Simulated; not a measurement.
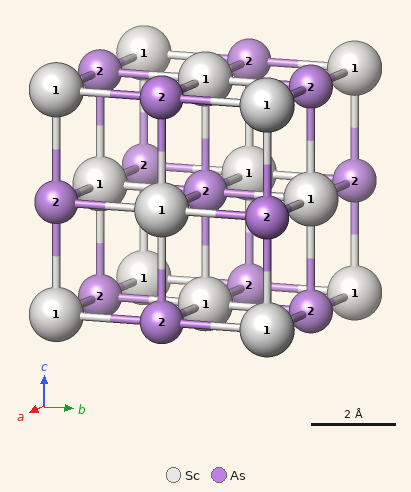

**Figure 1.** The structure as given in the input (ball-and-stick view of the cell 4 times as large as that of the calculation, set on its symmetry axes, seen slightly off an axis; atoms are numbered from 1 in the order of the input). An atom can appear more than once, as a periodic image. Near neighbours in the periodic cell (some may lie outside the picture): Sc has 6 As at 2.74 Å; As has 6 Sc at 2.74 Å.

Single-point calculation of ScAs

ScAs (Fm-3m, 2 atoms in the cell), computed with DFT, LDA, plane waves, PAW, no spin polarisation.

The structure was built on a prototype by a generator. The geometry comes from this level: r2SCAN. It belongs to a series of runs on one base structure; here: drawn settings. Figures and captions count atoms from 1; the log counts them from 0 in places.

## Input
```yaml
crystal:
  lattice:
    - [0.0, 2.7371433434, 2.7371433434]
    - [2.7371433434, 0.0, 2.7371433434]
    - [2.7371433434, 2.7371433434, 0.0]
  atoms:
    - { symbol: Sc, position: [0.0, 0.0, 0.0] }
    - { symbol: As, position: [0.5, 0.5, 0.5] }
kpoints:
  mp_grid: { grid: [8, 8, 8] }
hamiltonian:
  xc: lda
scf:
  occupations: { method: fermi_dirac, width: 0.02 }
output:
  optics:
    e_range: [0.5, 30]
    de: 0.1
    sigma: 0.05
    scissors: 0
    scheme: fermi_dirac
    drude_damping: 0.2
    bands: { spectra_wanted_up_to: 30 }
    kdotp_interpolation: "off"
```

Run as:
```bash
dft run input.yaml --threads 4 --pin off --max-ram 3686MiB --backend cpu --events-out ev --progress --plain --runs-dir out
```

## The program's output
```
Engine: dft, aarch64-unknown-linux-gnu
Pseudopotentials: kind: paw
Pseudopotential: Sc, paw, valence charge 11, recommended cutoff 420 eV (normal), Sc.paw
Pseudopotential: As, paw, valence charge 15, recommended cutoff 420 eV (normal), As.paw
Functional definition: SPW92
  exchange = slater_x
  correlation = pw_c
Crystal: 2 atoms, lattice volume = 41.013 Å³
Basis set: ecut = 420 eV, 821 PW (Γ)
Bands: 17, of which v1, the nominal top of the filled ones, is band 13 counted from 1 (12 counted from 0)
Symmetry: 48 space group operations
Space group: Fm-3m (ITA 225), of the structure as read, at distance tolerance 3.4e-5 Å
k-points: 29 of 512
Non-local potential: Sc, projectors of the file, l = 0: 3, l = 1: 2, l = 2: 3, l = 3: 1
Non-local potential: As, projectors of the file, l = 0: 2, l = 1: 2, l = 2: 3, l = 3: 1
PAW form: soft (Blöchl's): semilocal exchange-correlation on the pseudo side does not see the compensation charge
PAW frozen core: Sc, regenerated for the run's functional, and the local potential with it (the file was generated under x = pbe(κ = 0.804, μ = 0.2195149727645171), c = pbe(β = 0.06672455060314922))
PAW frozen core: As, regenerated for the run's functional, and the local potential with it (the file was generated under x = pbe(κ = 0.804, μ = 0.2195149727645171), c = pbe(β = 0.06672455060314922))
PAW one-centre angular grid: Sc, 590 points (default); XC on 64 Gauss nodes
PAW one-centre angular grid: As, 590 points (default); XC on 64 Gauss nodes
Initial density: superposition of atomic densities (neutral atoms: chi_scale 0, normalization atom), corrected by the library's trained network
Initial wavefunctions: pseudopotential atomic-orbital guess
Functional: x = slater, c = lda
SCF iter   1: F=—  HF=-6865.568964 eV  |F-HF|=—  |Δ(HF+E_count)|=         —  Δρ=4.76e-3  dr2=5.24e-3  ethr=1.77e-3  ⟨swp⟩=5.2  Hψ=2074  notcnv=0
preconditioner: auto → none  [insulator: Δε(μ)=0.163 eV  Ē_g=6.764 eV  σ=0.020 eV  W_gap=0.50  n_scr=14 (ndim 8)  ℏωp=16.4 eV  f_vac=0.000  D(μ)=0.59/eV (n_scr^D=0)  ε∞_Penn≈6.9]
SCF iter   2: F=—  HF=-6865.567223 eV  |F-HF|=—  |Δ(HF+E_count)|=   1.74e-3  Δρ=2.00e-3  dr2=6.58e-4  ethr=2.01e-5  ⟨swp⟩=2.9  Hψ=1155  notcnv=0  defer=1
SCF iter   3: F=—  HF=-6865.567148 eV  |F-HF|=—  |Δ(HF+E_count)|=   7.54e-5  Δρ=3.77e-4  dr2=3.10e-5  ethr=2.53e-6  ⟨swp⟩=2.4  Hψ=805  notcnv=0  defer=1
SCF iter   4: F=—  HF=-6865.567146 eV  |F-HF|=—  |Δ(HF+E_count)|=   1.89e-6  Δρ=2.27e-5  dr2=1.10e-7  ethr=1.19e-7  ⟨swp⟩=1.8  Hψ=521  notcnv=0  defer=1
SCF iter   5: F=—  HF=-6865.567145 eV  |F-HF|=—  |Δ(HF+E_count)|=   1.07e-6  Δρ=4.65e-6  dr2=2.39e-9  ethr=4.22e-10  ⟨swp⟩=2.0  Hψ=868  notcnv=0  defer=1
SCF iter   6: F=—  HF=-6865.567145 eV  |F-HF|=—  |Δ(HF+E_count)|=  4.91e-10  Δρ=7.10e-7  dr2=2.72e-10  ethr=9.20e-12  ⟨swp⟩=2.0  Hψ=839  notcnv=0  defer=1
SCF iter   7: F=-6865.567145 eV  HF=-6865.567145 eV  |F-HF|=1.82e-12  |Δ(HF+E_count)|=  3.73e-10  Δρ=1.34e-7  dr2=2.75e-12  ethr=1.00e-12  ⟨swp⟩=1.2  Hψ=1465  notcnv=0
SCF 1 converged in 7 iterations: F = -6865.567145 eV  dr2 = 2.75e-12
  greatest PAW one-centre occupation: 0.999 electrons in one spin orbital (limit 2), on the As atom at site 1 (counted from 0), in its partial waves of l = 2
NSCF: frozen V_eff on 29 k-points
SCF converged after 7 iterations
Free energy (F): -6865.567145 eV
Harris-Foulkes:  -6865.567145 eV  (|F-HF|=1.82e-12)
Internal energy: -6865.566471 eV  (E = F + TS)
E sigma→0 (E₀):  -6865.566808 eV
Entropy (-TS):   -0.000674 eV (-0.337 meV/atom)
Fermi energy:    10.650108 eV
--- Per-component energies (eV) ---
  E_band       = -369.917155
  E_kinetic    = 366.534909
  E_local      = -2439.215495  (includes V_loc(G=0)·N_el)
  E_nonlocal   = -580.372125
  E_hartree    = 1191.739453
  E_xc         = -183.919647
  E_vxc        = -210.537366  (∫ρ·V_xc dr)
  E_paw        = -2663.354027  (= ΣΔE_a)
  E_vpaw       = 110.193953  (= ΣTr[D̂ρ^β])
  E_aug_tail   = 0.000019  (compensation charges beyond the density's cutoff)
  E_ewald      = -2559.359710
  E_core_change = 2.380153  (= ΣΔE_core)
  E_smearing   = -0.000674  (= −TS)
  E_closure    = -0.000000  (closes the sum)
  Σ components = -6865.567145   (vs F -6865.567145, Δ=0.00e0)
--- Band table (eV; the first three rows and the last of 29) ---
  k-point 0: bands = ["-38.3821", "-24.0428", "-24.0428", "-24.0261", "-24.0261", "-24.0261", "-17.2604", "-17.2604", "-17.2604", "-0.9324", "11.6293", "11.6293", "11.6293", "11.6308", "11.6308", "11.6308", "12.1011"]
  k-point 1: bands = ["-38.3809", "-24.0432", "-24.0432", "-24.0260", "-24.0259", "-24.0259", "-17.2747", "-17.2608", "-17.2608", "-0.7498", "9.9947", "10.5290", "10.5290", "11.8665", "11.8665", "12.2435", "13.3268"]
  k-point 2: bands = ["-38.3782", "-24.0440", "-24.0440", "-24.0259", "-24.0253", "-24.0253", "-17.3090", "-17.2619", "-17.2619", "-0.2511", "8.0703", "9.5716", "9.5716", "12.3039", "12.3039", "12.5364", "14.8153"]
  k-point 28: bands = ["-38.3721", "-24.0438", "-24.0417", "-24.0252", "-24.0252", "-24.0232", "-17.3165", "-17.3165", "-17.2912", "0.7675", "7.7299", "7.7299", "8.2781", "12.8407", "12.8407", "13.4584", "13.5212"]
```

## Summary

| quantity | value |
| --- | --- |
| outcome | converged |
| space group (tolerance 0.01 Å) | Fm-3m (225) |
| electrons treated | 26 |
| free energy | −6865.5671 eV |
| Fermi energy | 10.650 eV |
| band gap | none (metallic) |
| hardware | 4 threads of Arm Neoverse V1, 24 GiB of memory available, shared host |
| wall time | 5.3 s (CPU time 17 s) |
| peak memory | 0.38 GiB |

## Notes

Settings chosen away from the usual ones: drawn settings. Warnings of the run: the optical spectrum is taken on partly filled bands.
